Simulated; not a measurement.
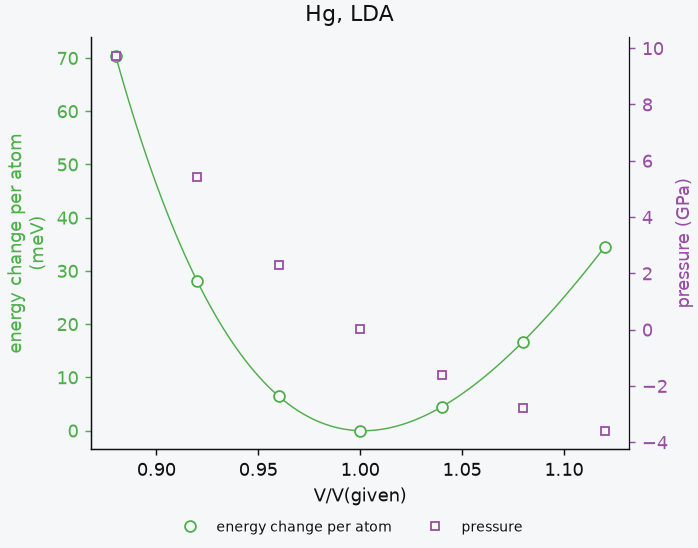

The figure shows the energy change per atom and pressure against V/V(given) for Hg, space group P6/mmm (No. 191).

Starting cell:
```cif
data_structure
_symmetry_space_group_name_H-M 'P 1'
_symmetry_Int_Tables_number 1
_cell_length_a 5.1674
_cell_length_b 5.1674
_cell_length_c 2.9446
_cell_angle_alpha 90.000
_cell_angle_beta 90.000
_cell_angle_gamma 120.000
_cell_volume 68.09
loop_
_atom_site_label
_atom_site_type_symbol
_atom_site_fract_x
_atom_site_fract_y
_atom_site_fract_z
_atom_site_occupancy
Hg1 Hg 0.00000 0.00000 0.00000 1
Hg2 Hg 0.33333 0.66667 0.50000 1
Hg3 Hg 0.66667 0.33333 0.50000 1
```

How it was computed, with an electronic-structure code: plane-wave DFT, scalar-relativistic PAW made under PBE with cores redone for the functional, no dispersion; the given relaxed cell is scaled uniformly, energy at zero smearing counts from the unscaled cell, pressure at the given Fermi-Dirac smearing is positive in compression. Level: LDA, no spin polarisation.

- wave cutoff: 420 eV
- smearing width: 0.1 eV
- k mesh: 9×9×14

V(given) is 22.70 Å³/atom.

**What equilibrium volume and bulk modulus follow from the curve?**

A third-order Birch–Murnaghan fit gives V0 = 22.73 Å³/atom, B0 = 47.5 GPa.

**What does the pressure do across the range?**

It falls from 9.73 GPa at V/V(given) 0.88 to −3.59 GPa at 1.12, and changes sign near 1.00.

The computed values:

```json
{"V/V(given)": "0.88", "energy change per atom (meV)": "70.42", "pressure (GPa)": "9.73"}
{"V/V(given)": "0.92", "energy change per atom (meV)": "28.07", "pressure (GPa)": "5.43"}
{"V/V(given)": "0.96", "energy change per atom (meV)": "6.45", "pressure (GPa)": "2.29"}
{"V/V(given)": "1.00", "energy change per atom (meV)": "0.00", "pressure (GPa)": "0.01"}
{"V/V(given)": "1.04", "energy change per atom (meV)": "4.48", "pressure (GPa)": "-1.62"}
{"V/V(given)": "1.08", "energy change per atom (meV)": "16.72", "pressure (GPa)": "-2.77"}
{"V/V(given)": "1.12", "energy change per atom (meV)": "34.53", "pressure (GPa)": "-3.59"}
```

Cost: 7 timed runs behind this (inputs of 3 atoms) took 4.5 to 7.6 s of wall time each (median 5.6 s), on 2 threads (processor not recorded). The program was a development build.
